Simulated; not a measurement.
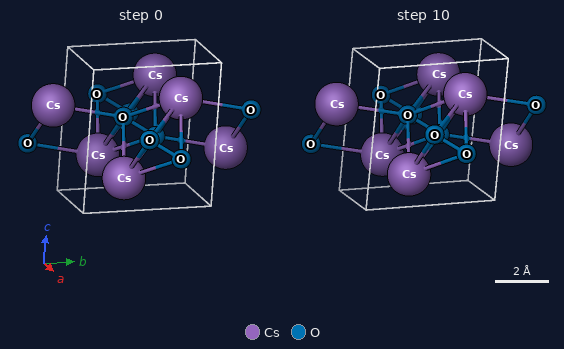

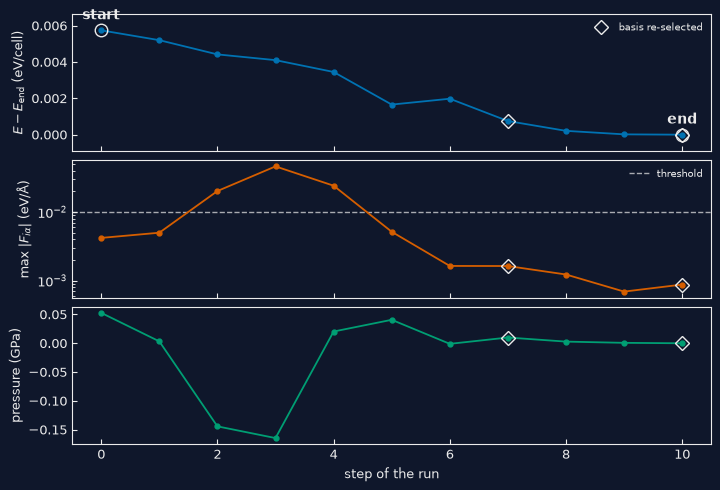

First and last geometry of a relaxation of solid CsO (built on the random type), with the history of the run. Style: ball-and-stick. Shown: the cell of the calculation, slightly off an axis.

Case: random cell with space group P-1 (No. 2).

These are results of DFT PBE, scalar-relativistic, plane waves, PAW, not measurements.

The input:
```yaml
crystal:
  lattice:
    - [4.2929778741, 0.0, 0.0]
    - [2.0545961723, 4.5738260759, 0.0]
    - [1.7209383091, 0.6431054342, 5.9635145811]
  atoms:
    - { symbol: Cs, position: [0.2169056691, 0.2516994733, 0.2692642659] }
    - { symbol: Cs, position: [0.7830943309, 0.7483005267, 0.7307357341] }
    - { symbol: O, position: [0.5351338381, 0.3618610777, 0.5795595861] }
    - { symbol: O, position: [0.4648661619, 0.6381389223, 0.4204404139] }
basis:
  ecutwfc: 420
kpoints:
  mp_grid: { grid: [8, 6, 6] }
hamiltonian:
  xc: pbe
scf:
  occupations: { method: gaussian, width: 0.02 }
output:
  forces: true
  stress: true
  eigenvalues: true
relax:
  adjacent_minimum: "off"
  f_tol: 0.01
  max_steps: 80
  cell: { stress_tol: 0.05 }
```

Command:
```bash
dft run input.yaml --threads 1 --pin off --max-ram 2560MiB --backend cpu --events-out ev --progress --plain --runs-dir out
```

Question: What do the curves and the structures tell?

Answer: It converged. The largest moves relative to the cell, 0.091 Å, are those of Cs1 and Cs2. Cs2 goes roughly along [−3 −1 0]. By element the largest moves are Cs 0.091 Å, O 0.026 Å. The volume changes by −0.8 %, with a 4.293 → 4.319 Å (+0.6 %), b 5.014 → 5.069 Å (+1.1 %), c 6.240 → 6.268 Å (+0.5 %), α 78.1° → 75.5°, β 74.0° → 70.3°, γ 65.8° → 65.0°. Near-neighbour distances that change, for instance: Cs1–O4 2.963 → 2.986 Å, Cs1–O3 2.905 → 2.924 Å, Cs1–O4 (another image) 3.003 → 2.992 Å, Cs1–O4 (another image) 2.856 → 2.865 Å. The space group stays P-1 (No. 2). Over 8 accepted moves (10 points after the start) the energy falls by 5.7 meV per cell of the calculation. The largest force component goes from 0.0042 to 0.00088 eV/Å. Pressure: 0.05 GPa at the start and 0.00 GPa at the end. At 2 points the geometry stayed and the basis and grid were re-selected for the new cell (energy shift of 1.2 meV per cell of the calculation at most each time). The run took 3.5 min on 1 thread of Arm Neoverse V2, on a shared host, peak memory 0.57 GiB.

| step | E − E(0), meV/atom | largest force component, eV/Å | pressure, GPa | volume, Å³/atom | note |
| --- | --- | --- | --- | --- | --- |
| 0 | 0.00 | 0.0042 | 0.05 | 29.274 |  |
| 1 | -0.14 | 0.0050 | 0.00 | 29.369 |  |
| 2 | -0.33 | 0.0203 | -0.14 | 29.436 |  |
| 3 | -0.41 | 0.0464 | -0.16 | 29.378 |  |
| 4 | -0.57 | 0.0243 | 0.02 | 29.293 |  |
| 5 | -1.02 | 0.0052 | 0.04 | 29.040 |  |
| 6 | -0.94 | 0.0016 | 0.00 | 29.099 |  |
| 7 | -1.25 | 0.0016 | 0.01 | 29.099 | same geometry, new basis |
| 8 | -1.38 | 0.0012 | 0.00 | 29.068 |  |
| 9 | -1.43 | 0.0007 | 0.00 | 29.034 |  |
| 10 | -1.44 | 0.0009 | 0.00 | 29.034 | same geometry, new basis |
